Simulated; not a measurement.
System: Si, space group Im-3m (No. 229).

Starting cell:
```
Si
1.0
    -1.52263    1.52263    1.52263
     1.52263   -1.52263    1.52263
     1.52263    1.52263   -1.52263
Si
1
Direct
  0.00000 0.00000 0.00000
```

Method: plane-wave DFT, scalar-relativistic PAW made under PBE with cores redone for the functional, no dispersion; the given relaxed cell is scaled uniformly, energy at zero smearing counts from the unscaled cell, pressure at the given Fermi-Dirac smearing is positive in compression. Level: r2SCAN, no spin polarisation.

```json
{"setting": "wave cutoff", "value": "500 eV"}
{"setting": "smearing width", "value": "0.1 eV"}
{"setting": "k mesh", "value": "16×16×16"}
```

V(given) is 14.12 Å³/atom.

Describe the result: the energy change per atom and pressure against V/V(given). The V/V(given) takes the values 0.88, 0.92, 0.96, 1.00, 1.04, 1.08, 1.12.

A third-order Birch–Murnaghan fit gives V0 = 14.14 Å³/atom, B0 = 93.8 GPa and B′ = 4.8. The energy change per atom is 77.97 meV at V/V(given) 0.88 and 46.79 meV at 1.12; the lowest computed point is at V/V(given) 1.00 (0.00 meV). The pressure falls from 16.66 GPa at V/V(given) 0.88 to −8.09 GPa at 1.12, and changes sign near 1.00.

```csv
V/V(given),energy change per atom (meV),pressure (GPa)
0.88,77.97,16.66
0.92,32.01,9.81
0.96,7.59,4.40
1.00,0.00,0.15
1.04,5.63,-3.22
1.08,21.90,-5.92
1.12,46.79,-8.09
```

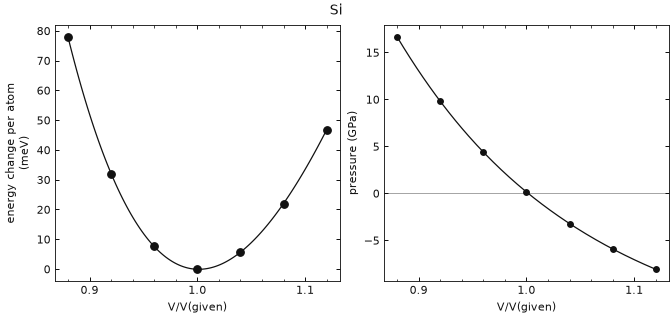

Timing: 7 timed runs behind this (r2SCAN equation of state) took 2.3 to 5.5 s of wall time each (median 4.3 s), on one thread of Intel Xeon Platinum 8259CL (Skylake/Cascade Lake). Launch command: `dft run input.yaml --threads 1 --pin off --max-ram 3584MiB --backend cpu --events-out ev --progress --plain --runs-dir out`. The hosts were shared, so the times are rough. The program was a development build.
